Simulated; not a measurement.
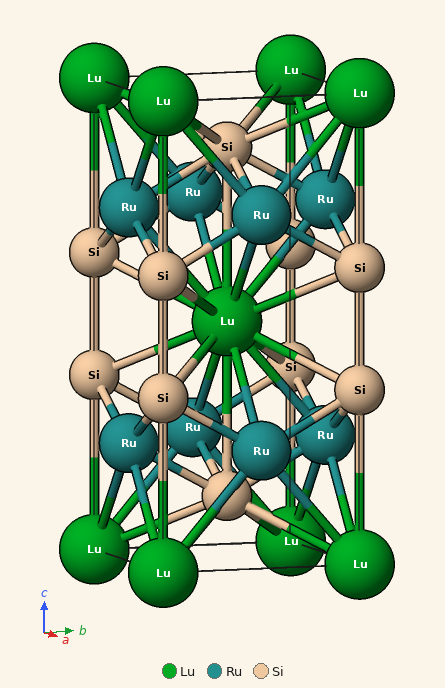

Ball-and-stick representation of a periodic structure, projected slightly off an axis. The conventional unit cell is drawn as a box. Cell: a = 4.16 Å, b = 4.16 Å, c = 9.48 Å, α = 90.00°, β = 90.00°, γ = 90.00°.

The structure comes from a structure type known for this compound. Earlier steps of the study may have refined or changed the cell and positions. It went into a calculation with the program.

Caption:

Answer. The stoichiometry is LuSi2Ru2. The atoms follow space group I4/mmm (No. 139); the Bravais lattice is body-centred tetragonal. Among the common structure types it is ThCr₂Si₂ type. It has 10 atoms to the cell (2 Lu, 4 Si, 4 Ru). Around each Lu lie ten Si and eight Ru (about 3.2 to 3.5 Å to Si, 3.2 Å to Ru). Si is surrounded by five Lu, four Ru and one Si (about 3.2 to 3.5 Å to Lu, 2.4 Å to Ru, 2.5 Å to Si). Some metal-metal contacts may not be counted. The bonds build a three-dimensional framework.

The numbers come from an electronic-structure code, DFT PBE, scalar-relativistic, plane waves, PAW, using a cutoff energy of 420 eV, k-points about 0.21 Å⁻¹ apart, Gaussian smearing of 0.05 eV, no spin polarisation.

Metal or not?

Answer. No gap: in this calculation bands cross the Fermi level.

What does a Bader analysis give?

Answer. Lu +1.69 e; Si +0.21 e; Ru -1.05 e.

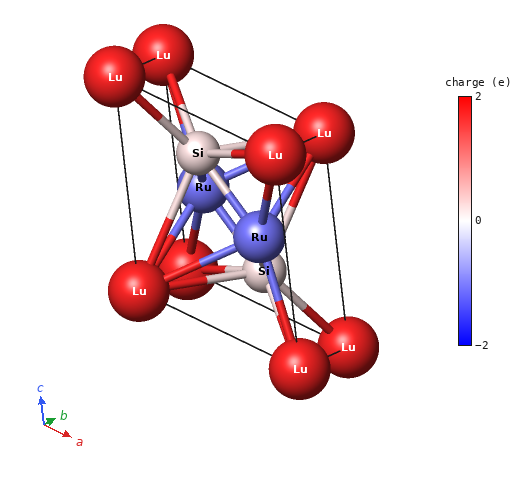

The atoms coloured by those charges. The run's cell of 5 atoms is drawn in a reduced setting, so axes and origin can differ from the first picture.

Is the structure relaxed at this level of theory?

Answer. Yes. All forces vanish to within 0.01 eV/Å. The pressure is 0.0 GPa, close to zero.

Cost: a run of the PBE single point behind this (5 atoms in its input) needed 38 s of wall time on 4 threads of Arm Neoverse V2, with a peak memory of 0.97 GiB. Launch command: `dft run input.yaml --threads 4 --pin off --max-ram 8192MiB --backend cpu --events-out ev --progress --plain --runs-dir out`. The host was shared, so the time is rough. The program was a development build.
